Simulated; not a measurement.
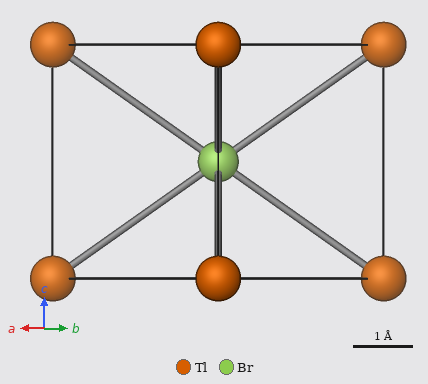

Shown here is a ball-and-stick view of the crystal, taken along [110]. The edges of the conventional unit cell are marked.

Size of the cell: a = 4.00 Å, b = 4.00 Å, c = 4.00 Å, α = 90.00°, β = 90.00°, γ = 90.00°.

Sticks mark Br–Tl up to 3.98 Å (cut-off distances).

The composition is TlBr.

Q: Describe the environment of the Br atoms.

A: Eight Tl in a cubic arrangement at about 3.5 Å.

Q: Describe the connectivity.

A: The bonds build a three-dimensional framework.

Its origin is a structure type known for this compound. The cell was then set to another volume. It was run through an electronic-structure code as a DFT input.

Timing: a run of the r2SCAN single point behind this needed 0.82 s of wall time on 4 threads of Intel Xeon Platinum 8488C (Sapphire Rapids). Shared host; development build.
